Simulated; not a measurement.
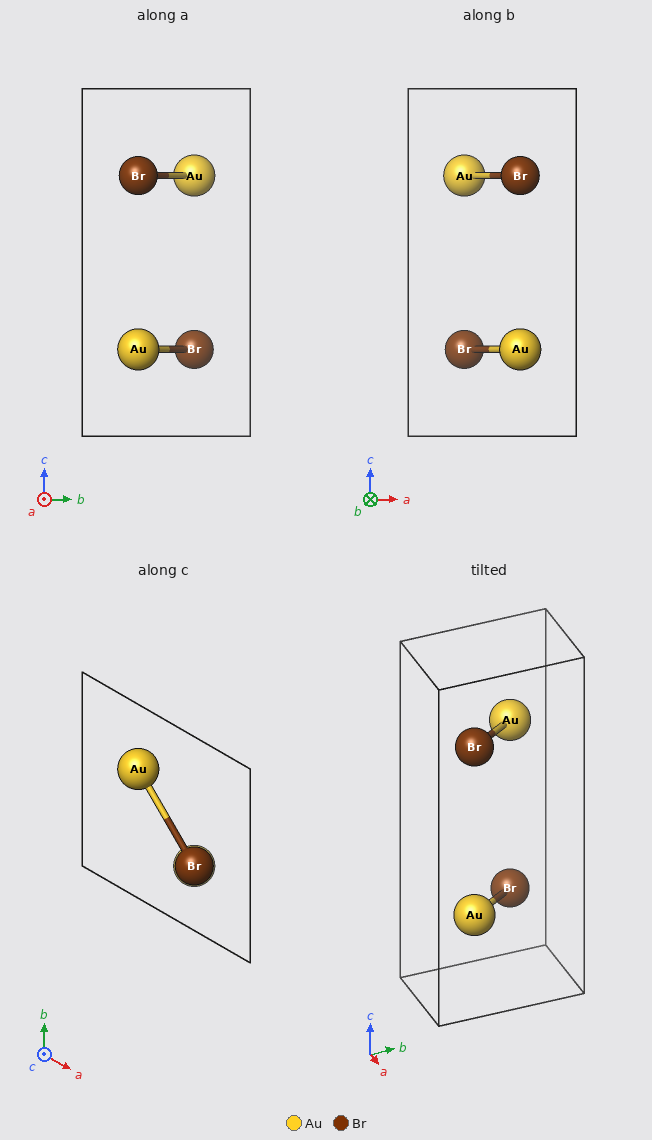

Ball-and-stick representation of a periodic structure, projected along the a axis, along the b axis, along the c axis and slightly off an axis. Thin lines show the conventional unit cell, with boundary atoms drawn in all their periodic places.

Lattice parameters: a = 4.486 Å, b = 4.486 Å, c = 8.047 Å, α = 90.00°, β = 90.00°, γ = 120.00°. Put a along x and b in the xy plane.

Q: Put the structure into a POSCAR file.

A:
```
Au Br
1.0
     4.486    0.000    0.000
    -2.243    3.885    0.000
     0.000    0.000    8.047
Au Br
2 2
Direct
  0.3333 0.6667 0.7500
  0.6667 0.3333 0.2500
  0.3333 0.6667 0.2500
  0.6667 0.3333 0.7500
```

The model was built from a structure type filled with these elements by a generator (whether the compound takes this form wasn't checked). The final geometry of a relaxation with the program, DFT, PBE, PAW with the program's default frozen-core files, scalar-relativistic is shown.

Time and hardware: the run behind this (4 atoms in its input) took 5 min on one thread (processor not recorded). The program was a development build.
